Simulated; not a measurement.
# SiO2: what the fields show

```xyz
12
Lattice="4.6072 0.0000 0.0000 0.0000 -4.9316 0.0000 0.0000 0.0000 -4.3947" Properties=species:S:1:pos:R:3 pbc="T T T"
Si    0.0000   -1.6146   -3.4661
Si    2.3036   -4.0804   -3.4661
Si    0.0000   -3.3169   -1.2688
Si    2.3036   -0.8511   -1.2688
O     1.2069   -4.3817   -0.4640
O     3.5105   -1.9160   -0.4640
O     1.0966   -3.0156   -2.6614
O     3.4002   -0.5498   -2.6614
O     1.2069   -0.5498   -2.6614
O     3.5105   -3.0156   -2.6614
O     1.0966   -1.9160   -0.4640
O     3.4002   -4.3817   -0.4640
```

Space group Cmc2₁; a structure generated by program, which may or may not match a known phase.

All numbers below come from DFT PBE, scalar-relativistic, plane waves, PAW.

Core electrons are frozen (PAW), and the valence fields are smoothed inside the atomic spheres.

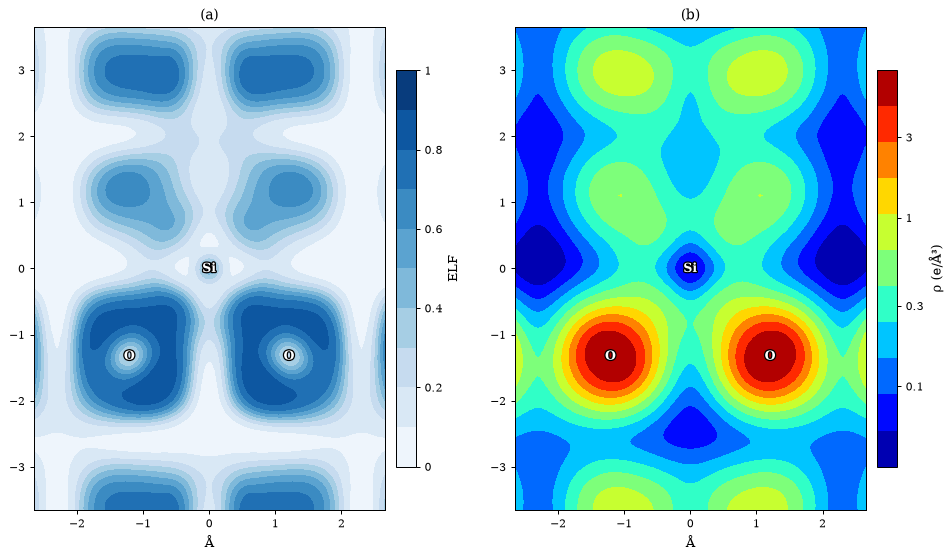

Figure 1. (a) ELF; (b) valence pseudo-density on the (011̄) plane of the conventional cell.

**Describe what can be read from this map.**

- Atoms in the plane: Si and O.
- Atoms just off the plane (Si, 0.5 Å away and O, 0.8 Å away) can leave unmarked features too.
- Si–O (1.80 Å): ρ is about 0.87 e/Å³ halfway; the ELF peaks at about 0.85 between the atoms.
- Between the atoms the lowest density in this plane is 0.03 e/Å³.
- The ELF also peaks beside O, away from the bonds: lone-pair regions.

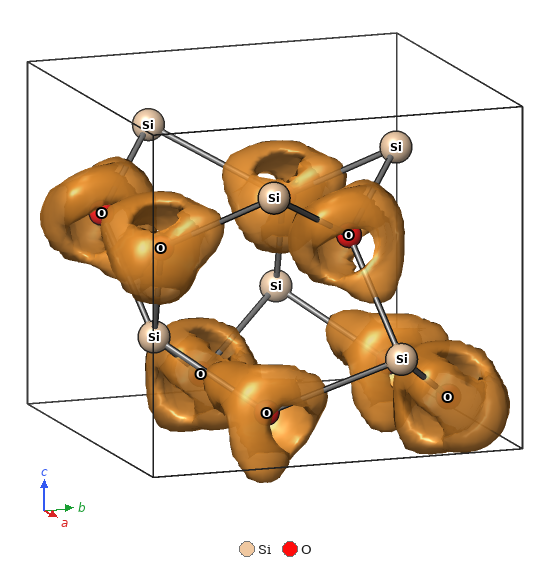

Figure 2. Isosurface of the electron localisation function at 0.8 (orange), seen slightly off an axis. Core shells and regions of very low density are left out. Sticks mark near contacts.

**Identify the bonds, lone pairs and shells in this picture.**

At this value the surface marks out eight regions on O in which the atom's valence shell and bonds are merged, counted in one cell of 12 atoms. Regions shared between cells count once. Profiles from the grid: Si–O (1.95 Å): the ELF peaks at about 0.85 between the atoms.

**Does the calculation make it a metal, or give it a gap?**

It is gapped, with a Kohn–Sham gap of 1.8 eV on the k-point mesh, an upper bound to the gap of this method.

The PBE cell relaxation behind this (6 atoms in its input) needed 36 s of wall time on one thread of AMD EPYC 7R43 (Zen 3), with a peak memory of 0.44 GiB. Command: `dft run input.yaml --threads 1 --pin off --max-ram 2560MiB --backend cpu --events-out ev --progress --plain --runs-dir out`. The host was shared, and the program was a development build.
